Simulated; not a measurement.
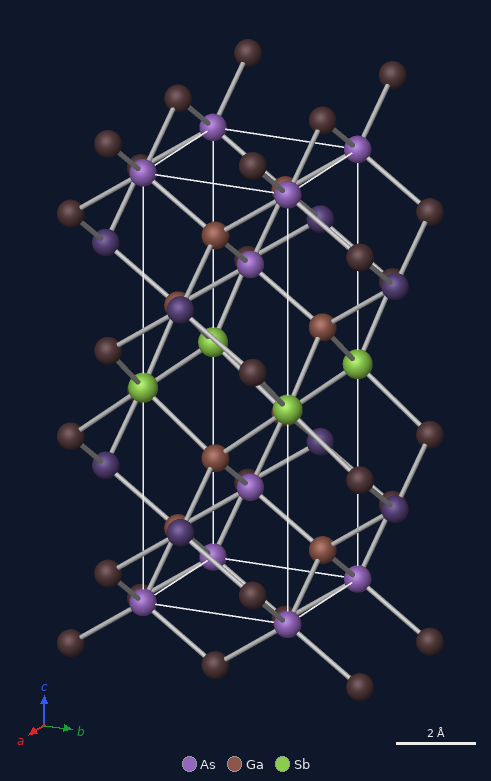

The crystal in a ball-and-stick representation, seen from a general direction. The lines enclose the conventional unit cell; boundary atoms appear with their images. Bonds that leave the box are completed with the atoms at their other ends, in fainter colours.

Ga4SbAs3, space group P-4m2 (No. 115), a = 4.10 Å, b = 4.10 Å, c = 11.54 Å, α = 90.00°, β = 90.00°, γ = 90.00°.

Setup: unnamed code, difference of finished runs, DFT, r2SCAN, plane waves, PAW; plane waves up to 500 eV.

Classify it as metallic or gapped, with the value.

Answer. A semiconductor at this level, with a gap of 0.54 eV.

The cell started as a structure type filled with these elements by a generator (whether the compound takes this form wasn't checked). Earlier steps of the study, as a rule a relaxation of our own, may have changed the cell and positions, so they can lie some per cent off the listed ones. The program was used for an electronic-structure calculation on it.
